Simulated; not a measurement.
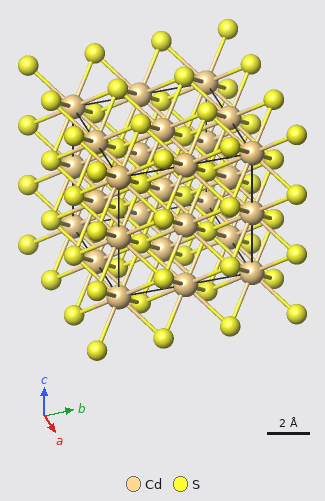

Starting frame of a dynamics run of a 16-atom cell of CdS (built on the CsCl type). A ball-and-stick model of the simulation cell, seen from a free direction. Bonds to atoms that aren't drawn are left out.

Theory: DFT, PBEsol, plane waves, PAW.

Input
```yaml
crystal:
  lattice:
    - [6.7738172281, 0.0, 0.0]
    - [0.0, 6.7738172281, 0.0]
    - [0.0, 0.0, 6.7738172281]
  atoms:
    - { symbol: Cd, position: [0.0, 0.0, 0.0] }
    - { symbol: S, position: [0.25, 0.25, 0.25] }
    - { symbol: Cd, position: [0.0, 0.0, 0.5] }
    - { symbol: S, position: [0.25, 0.25, 0.75] }
    - { symbol: Cd, position: [0.0, 0.5, 0.0] }
    - { symbol: S, position: [0.25, 0.75, 0.25] }
    - { symbol: Cd, position: [0.0, 0.5, 0.5] }
    - { symbol: S, position: [0.25, 0.75, 0.75] }
    - { symbol: Cd, position: [0.5, 0.0, 0.0] }
    - { symbol: S, position: [0.75, 0.25, 0.25] }
    - { symbol: Cd, position: [0.5, 0.0, 0.5] }
    - { symbol: S, position: [0.75, 0.25, 0.75] }
    - { symbol: Cd, position: [0.5, 0.5, 0.0] }
    - { symbol: S, position: [0.75, 0.75, 0.25] }
    - { symbol: Cd, position: [0.5, 0.5, 0.5] }
    - { symbol: S, position: [0.75, 0.75, 0.75] }
kpoints:
  mp_grid: { grid: [2, 2, 2] }
hamiltonian:
  xc: pbesol
scf:
  occupations: { method: fermi_dirac, width: 0.02 }
md:
  ensemble: nvt_nose_hoover
  temperature: 100
  timestep: 2.0
  n_steps: 30
  initial_velocities: maxwell_boltzmann
  seed: 1299
```

Command:
```bash
dft run input.yaml --threads 4 --pin off --max-ram 3686MiB --backend cpu --events-out ev --progress --plain --runs-dir out
```

Predict how the run goes.

The mean temperature in the second half is 579 K (standard deviation 259 K). That is above the set 100 K, because the structure releases potential energy faster than the thermostat removes it. The potential energy still changes at the end, so equilibrium isn't shown. The potential energy in the second half lies on average 66.0 meV per atom below the first frame. In the second half of the run the atoms are, in the root-mean-square, this far from where they began (common drift taken out): S 0.21 Å, Cd 0.07 Å. The potential energy sinks well below that of the force-free first frame, so the starting arrangement isn't stable at these settings: the atoms shift into a lower-energy one. The conserved quantity stays between −0.035 and 0.046 meV per atom of its start. A straight-line fit has a slope that amounts to +0.014 meV per atom over 60 fs (under 0.1 % of the mean kinetic energy), and the ripple about it is under 0.1 % of the kinetic energy's fluctuation. With a drift under 2 % and a ripple under 7 %, the integration is accurate.

Along the run (each row but the first and the last is the mean over the interval that it begins):

```tsv
time (fs)	potential energy (meV/atom)	T (K)
0.0	0.0	100
6.0	-0.3	103
12.0	-1.4	111
18.0	-3.9	132
24.0	-9.1	174
30.0	-18.2	247
36.0	-32.8	362
42.0	-54.4	522
48.0	-83.1	714
54.0	-117.0	904
60.0	-140.6	1012
```

The paths of the atoms, magnified 2 times:

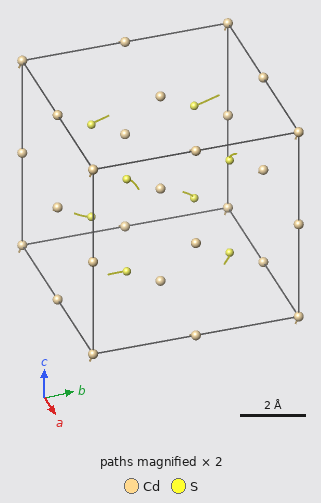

Cost: 2.5 min on 4 threads of Intel(R) Xeon(R) Processor @ 2.50GHz (Skylake/Cascade Lake), with other jobs on the host, peak memory 1.3 GiB.
